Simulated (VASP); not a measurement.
Geometry relaxation, with input and output: Al2O3 (part 2 of 2)

Continued. System: Al2O3 (P6/mmm, 5 atoms in the cell). Method: Kohn-Sham DFT of a periodic cell, PBE, VASP PAW PBE potentials, recommended, no spin polarisation (VASP 6.6.1); cutoff 600 eV, 6×6×10 k-mesh, Gaussian smearing of 0.02 eV. The structure was built on a prototype by a generator; it need not be a known phase. It belongs to a series of runs on one base structure; here: 4-, 6-connected net, the two elements on its two kinds of vertex (P6/mmm, No. 191).

Geometry of the input (Å; fractional positions):
```
5.0539  0.0000  0.0000
-2.5270  4.3768  0.0000
0.0000  0.0000  2.5278
Al 0.3333  0.6667  0.5000
Al 0.6667  0.3333  0.5000
O  0.5000  0.5000  0.0000
O  -0.0000  0.5000  0.0000
O  0.5000  0.0000  0.0000
```

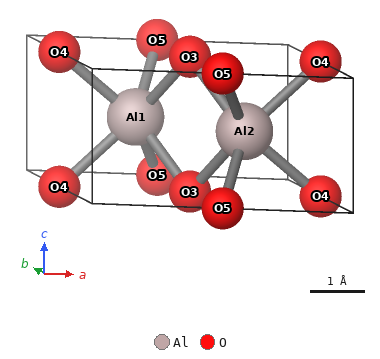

*The geometry at step 1 of the log (ball-and-stick view of the cell of the calculation, seen slightly off an axis; atoms are numbered from 1 in the order of the input).*

## Parts of OUTCAR, continued
```
  FORCE on cell =-STRESS in cart. coord.  units (eV):
  Direction    XX          YY          ZZ          XY          YZ          ZX
  --------------------------------------------------------------------------------------
  -------------------------------------------------------------------------------------
  Total       -0.0231976     -0.0231976     -0.0851052      0.0000000      0.0000000      0.0000000
  in kB       -0.6646859     -0.6646859     -2.4385422      0.0000000      0.0000000      0.0000000
  external PRESSURE =      -1.2559713 kB  Pullay stress =       0.0000000 kB

 VOLUME and BASIS-vectors are now :
 -----------------------------------------------------------------------------
  energy-cutoff  :      600.00
  volume of cell :       55.92
      direct lattice vectors                 reciprocal lattice vectors
     5.053924053  0.000000000  0.000000000     0.197866052  0.114238018  0.000000000
    -2.526962026  4.376826618  0.000000000     0.000000000  0.228476037  0.000000000
     0.000000000  0.000000000  2.527832290     0.000000000  0.000000000  0.395595864

 POSITION                                       TOTAL-FORCE (eV/Angst)
 -----------------------------------------------------------------------------------
     -0.00000      2.91788      1.26392        -0.000000     -0.000000      0.000000
      2.52696      1.45894      1.26392         0.000000     -0.000000      0.000000
      1.26348      2.18841      0.00000        -0.000000      0.000000      0.000000
     -1.26348      2.18841      0.00000        -0.000000      0.000000      0.000000
      2.52696      0.00000      0.00000        -0.000000      0.000000      0.000000
 -----------------------------------------------------------------------------------
    total drift:                               -0.000000      0.000000     -0.000000

  FREE ENERGIE OF THE ION-ELECTRON SYSTEM (eV)
  ---------------------------------------------------
  free  energy   TOTEN  =       -35.6274203457 eV

  energy  without entropy=      -35.6274203457  energy(sigma->0) =      -35.62742035

--------------------------------------- Ionic step        2  -------------------------------------------

 number of electron      24.0000015 magnetization

------------------------ aborting loop because EDIFF is reached ----------------------------------------

  FORCE on cell =-STRESS in cart. coord.  units (eV):
  Direction    XX          YY          ZZ          XY          YZ          ZX
  --------------------------------------------------------------------------------------
  -------------------------------------------------------------------------------------
  Total        0.0103120      0.0103120      0.1125906     -0.0000000      0.0000000      0.0000000
  in kB        0.2958467      0.2958467      3.2301876     -0.0000000      0.0000000      0.0000000
  external PRESSURE =       1.2739603 kB  Pullay stress =       0.0000000 kB

 VOLUME and BASIS-vectors are now :
 -----------------------------------------------------------------------------
  energy-cutoff  :      600.00
  volume of cell :       55.85
      direct lattice vectors                 reciprocal lattice vectors
     5.052792872  0.000000000  0.000000000     0.197910349  0.114263593 -0.000000000
    -2.526396436  4.375846987  0.000000000     0.000000000  0.228527186 -0.000000000
     0.000000000  0.000000000  2.525756586     0.000000000 -0.000000000  0.395920971

 POSITION                                       TOTAL-FORCE (eV/Angst)
 -----------------------------------------------------------------------------------
     -0.00000      2.91723      1.26288         0.000000      0.000000     -0.000000
      2.52640      1.45862      1.26288        -0.000000     -0.000000      0.000000
      1.26320      2.18792      0.00000         0.000000     -0.000000     -0.000000
     -1.26320      2.18792      0.00000         0.000000     -0.000000     -0.000000
      2.52640      0.00000      0.00000         0.000000     -0.000000     -0.000000
 -----------------------------------------------------------------------------------
    total drift:                               -0.000000      0.000000     -0.000000

  FREE ENERGIE OF THE ION-ELECTRON SYSTEM (eV)
  ---------------------------------------------------
  free  energy   TOTEN  =       -35.6274126470 eV

  energy  without entropy=      -35.6274126470  energy(sigma->0) =      -35.62741265

--------------------------------------- Ionic step        3  -------------------------------------------

 number of electron      24.0000016 magnetization

 Free energy of the ion-electron system (eV)
  ---------------------------------------------------
  ext. energy  EPLUGINS =         0.00000000
  ---------------------------------------------------
  free energy    TOTEN  =       -35.62743900 eV

  energy without entropy =      -35.62743900  energy(sigma->0) =      -35.62743900

 E-fermi :   4.5236     XC(G=0):  -9.7477     alpha+bet :-12.8046

 val. band max:        4.3780561408   @ k =   0.0000   0.0000   0.5000
 cond. band min:       7.9539129755   @ k =   0.0000   0.0000   0.0000
 fundamental gap:      3.5758568348
 Fermi energy:         4.5236220239

 k-point     1 :       0.0000    0.0000    0.0000
  band No.  band energies     occupation
      1     -15.6416      2.00000
      2     -13.5971      2.00000
      3     -13.5971      2.00000
      4      -4.7963      2.00000
      5      -0.7214      2.00000
      6      -0.7214      2.00000
      7       2.2609      2.00000
      8       2.7018      2.00000
      9       2.7018      2.00000
     10       3.0366      2.00000
     11       3.0366      2.00000
     12       3.7502      2.00000
     13       7.9539      0.00000
     14      11.3581      0.00000
     15      13.2691      0.00000
     16      13.2691      0.00000

 k-point     2 :       0.1667   -0.0000    0.0000
  band No.  band energies     occupation
      1     -15.5480      2.00000
      2     -13.7630      2.00000
      3     -13.6023      2.00000
      4      -4.4745      2.00000
      5      -0.7794      2.00000
      6      -0.5144      2.00000
      7       2.1273      2.00000
      8       2.3036      2.00000
      9       2.5690      2.00000
     10       2.9865      2.00000
     11       3.0357      2.00000
     12       3.5309      2.00000
     13       8.3639      0.00000
     14      11.7371      0.00000
     15      13.0258      0.00000
     16      13.3458      0.00000

 k-point     3 :       0.3333   -0.0000    0.0000
  band No.  band energies     occupation
      1     -15.2951      2.00000
      2     -14.1529      2.00000
      3     -13.6126      2.00000
      4      -3.6925      2.00000
      5      -0.9354      2.00000
      6       0.0633      2.00000
      7       0.9972      2.00000
      8       1.9906      2.00000
      9       2.4151      2.00000
     10       2.8597      2.00000
     11       3.0333      2.00000
     12       3.2629      2.00000
     13       9.3095      0.00000
     14      11.5839      0.00000
     15      13.3717      0.00000
     16      13.4372      0.00000

 k-point     4 :       0.5000   -0.0000    0.0000
  band No.  band energies     occupation
      1     -15.0768      2.00000
      2     -14.4361      2.00000
      3     -13.6177      2.00000
      4      -3.1469      2.00000
      5      -1.0949      2.00000
      6       0.3979      2.00000
      7       0.6817      2.00000
      8       1.3106      2.00000
      9       2.5072      2.00000
     10       2.7599      2.00000
     11       3.0322      2.00000
     12       3.1996      2.00000
     13      10.3003      0.00000
     14      10.6668      0.00000
     15      13.4603      0.00000
     16      13.9657      0.00000

 k-point     5 :       0.1667    0.1667    0.0000
  band No.  band energies     occupation
      1     -15.3715      2.00000
      2     -14.0413      2.00000
      3     -13.6121      2.00000
      4      -3.9065      2.00000
      5      -0.9295      2.00000
      6      -0.0915      2.00000
      7       1.2400      2.00000
      8       2.3820      2.00000
      9       2.3929      2.00000
     10       2.8972      2.00000
     11       3.0334      2.00000
     12       3.1476      2.00000
     13       9.0388      0.00000
     14      12.0467      0.00000
     15      12.5495      0.00000
     16      13.7139      0.00000

 [... the levels of 18 k-points are left out ...]

 k-point    24 :       0.3333   -0.0000    0.3000
  band No.  band energies     occupation
      1     -14.4093      2.00000
      2     -13.3928      2.00000
      3     -12.9261      2.00000
      4      -2.7991      2.00000
      5      -1.6933      2.00000
      6      -0.6223      2.00000
      7      -0.1671      2.00000
      8      -0.1549      2.00000
      9       0.7796      2.00000
     10       1.8600      2.00000
     11       2.6240      2.00000
     12       3.7349      2.00000
     13      11.3792      0.00000
     14      12.1560      0.00000
     15      12.8057      0.00000
     16      13.6111      0.00000

 [... further k-points ...]

------------------------ aborting loop because EDIFF is reached ----------------------------------------

  FORCE on cell =-STRESS in cart. coord.  units (eV):
  Direction    XX          YY          ZZ          XY          YZ          ZX
  --------------------------------------------------------------------------------------
  -------------------------------------------------------------------------------------
  Total       -0.0051322     -0.0051322      0.0074526      0.0000000     -0.0000000      0.0000000
  in kB       -0.1471381     -0.1471381      0.2136629      0.0000000     -0.0000000      0.0000000
  external PRESSURE =      -0.0268711 kB  Pullay stress =       0.0000000 kB

 VOLUME and BASIS-vectors are now :
 -----------------------------------------------------------------------------
  energy-cutoff  :      600.00
  volume of cell :       55.88
      direct lattice vectors                 reciprocal lattice vectors
     5.053412048  0.000000000  0.000000000     0.197886100  0.114249593 -0.000000000
    -2.526706024  4.376383209  0.000000000     0.000000000  0.228499186 -0.000000000
     0.000000000  0.000000000  2.526892767     0.000000000 -0.000000000  0.395742951

 POSITION                                       TOTAL-FORCE (eV/Angst)
 -----------------------------------------------------------------------------------
     -0.00000      2.91759      1.26345         0.000000      0.000000     -0.000000
      2.52671      1.45879      1.26345        -0.000000     -0.000000      0.000000
      1.26335      2.18819      0.00000        -0.000000     -0.000000     -0.000000
     -1.26335      2.18819      0.00000         0.000000      0.000000     -0.000000
      2.52671      0.00000      0.00000         0.000000     -0.000000     -0.000000
 -----------------------------------------------------------------------------------
    total drift:                               -0.000000      0.000000     -0.000000

  FREE ENERGIE OF THE ION-ELECTRON SYSTEM (eV)
  ---------------------------------------------------
  free  energy   TOTEN  =       -35.6274390013 eV

  energy  without entropy=      -35.6274390013  energy(sigma->0) =      -35.62743900

 reached required accuracy - stopping structural energy minimisation
```

## CONTCAR
```
Al2O3
   1.00000000000000
     5.0534120476249837    0.0000000000000000    0.0000000000000000
    -2.5267060238124919    4.3763832090115731    0.0000000000000000
     0.0000000000000000    0.0000000000000000    2.5268927666538539
  Al              O
     2     3
Direct
     0.3333333332999970    0.6666666667000030    0.5000000000000000
     0.6666666667000030    0.3333333332999970    0.5000000000000000
     0.5000000000000000    0.5000000000000000    0.0000000000000000
     0.0000000000000000    0.5000000000000000    0.0000000000000000
     0.5000000000000000    0.0000000000000000    0.0000000000000000

  0.00000000E+00  0.00000000E+00  0.00000000E+00
  0.00000000E+00  0.00000000E+00  0.00000000E+00
  0.00000000E+00  0.00000000E+00  0.00000000E+00
  0.00000000E+00  0.00000000E+00  0.00000000E+00
  0.00000000E+00  0.00000000E+00  0.00000000E+00
```

## Trajectory as extended XYZ (Å, eV, eV/Å), 3 frames, from step=0 to step=2
```
5
Lattice="5.0539 0.0000 0.0000 -2.5270 4.3768 0.0000 0.0000 0.0000 2.5278" Properties=species:S:1:pos:R:3:forces:R:3 step=0 energy=-35.62742
Al    0.0000    2.9179    1.2639    0.0000   0.0000   0.0000
Al    2.5270    1.4589    1.2639    0.0000   0.0000   0.0000
O     1.2635    2.1884    0.0000    0.0000   0.0000   0.0000
O    -1.2635    2.1884    0.0000    0.0000   0.0000   0.0000
O     2.5270    0.0000    0.0000    0.0000   0.0000   0.0000
5
Lattice="5.0528 0.0000 0.0000 -2.5264 4.3758 0.0000 0.0000 0.0000 2.5258" Properties=species:S:1:pos:R:3:forces:R:3 step=1 energy=-35.62741
Al    0.0000    2.9172    1.2629    0.0000   0.0000   0.0000
Al    2.5264    1.4586    1.2629    0.0000   0.0000   0.0000
O     1.2632    2.1879    0.0000    0.0000   0.0000   0.0000
O    -1.2632    2.1879    0.0000    0.0000   0.0000   0.0000
O     2.5264    0.0000    0.0000    0.0000   0.0000   0.0000
5
Lattice="5.0534 0.0000 0.0000 -2.5267 4.3764 0.0000 0.0000 0.0000 2.5269" Properties=species:S:1:pos:R:3:forces:R:3 step=2 energy=-35.62744
Al    0.0000    2.9176    1.2634    0.0000   0.0000   0.0000
Al    2.5267    1.4588    1.2634    0.0000   0.0000   0.0000
O     1.2634    2.1882    0.0000    0.0000   0.0000   0.0000
O    -1.2634    2.1882    0.0000    0.0000   0.0000   0.0000
O     2.5267    0.0000    0.0000    0.0000   0.0000   0.0000
```

## Results in brief

- outcome: converged
- space group (tolerance 0.01 Å): P6/mmm (191)
- electrons treated: 24
- free energy: −35.6274 eV
- Fermi energy: 4.524 eV
- gap on the k-point mesh: 3.58 eV
- pressure: 0.00 GPa
- final volume: 55.88 Å³
- largest force (length of the vector) at the end: under 0.001 eV/Å
- final cell: a = 5.053 Å, b = 5.053 Å, c = 2.527 Å, α = 90.00°, β = 90.00°, γ = 120.00°
- hardware: 1 thread of Intel Xeon (Granite Rapids), 64 GiB of memory available, shared host
- wall time: 25 s
- peak memory: 0.19 GiB
